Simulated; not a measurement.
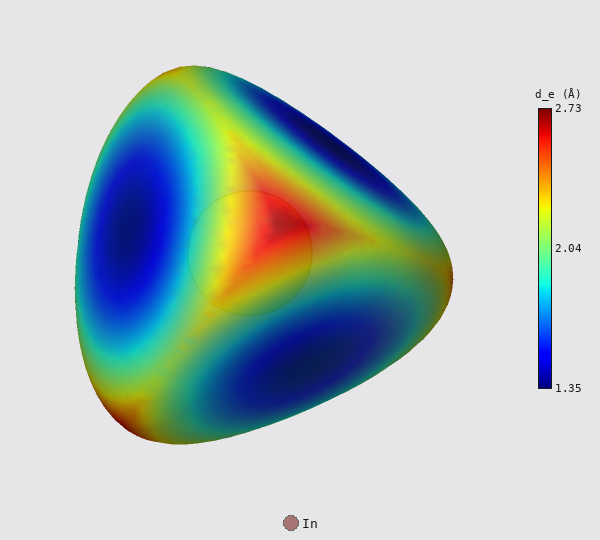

Hirshfeld surface computed for one In atom in InAs (P6_3mc, No. 186), coloured by d_e.

The surface is where the fragment's share of the procrystal density (the sum of the densities of spherically averaged neutral Hartree-Fock atoms) equals one half. d_i and d_e are the distances from the surface to the nearest nucleus inside and outside. From Rb on the atoms have core potentials, so only their outer electrons count.

Source of the atomic positions: the end point of a relaxation with the program, DFT, r2SCAN+rVV10, plane waves, PAW; the starting structure was generated, so it need not be a known form of this composition.

```cif
data_structure
_symmetry_space_group_name_H-M 'P 1'
_symmetry_Int_Tables_number 1
_cell_length_a 4.2920
_cell_length_b 4.2920
_cell_length_c 7.0512
_cell_angle_alpha 90.000
_cell_angle_beta 90.000
_cell_angle_gamma 120.000
_cell_volume 112.49
loop_
_atom_site_label
_atom_site_type_symbol
_atom_site_fract_x
_atom_site_fract_y
_atom_site_fract_z
_atom_site_occupancy
In1 In 0.33333 0.66667 0.00035 1
In2 In 0.66667 0.33333 0.50035 1
As1 As 0.33333 0.66667 0.37465 1
As2 As 0.66667 0.33333 0.87465 1
```

Question: What is the shortest distance from the fragment to an atom outside it?

Answer: In–As, 2.63 Å.

Question: How is the surface shared among contacts (nearest atom inside ··· nearest atom outside)?

Answer: In···As 100 %. The surface faces 4 neighbours with more than 2 % of its area each: 4 As.

Question: Give the size and shape of the surface.

Answer: It encloses about 18.7 Å³, has an area of about 37 Å² and a globularity of 0.93 (1 for a sphere).

The r2SCAN+rVV10 relaxation behind this (4 atoms in its input) took 34 s on 2 threads of AMD EPYC 7R13 (Zen 3), with a peak memory of 0.87 GiB. Launch command: `dft run input.yaml --threads 2 --pin off --max-ram 29491MiB --backend cpu --events-out ev --progress --plain --runs-dir out`. The host was shared with other jobs. The program was a development build.
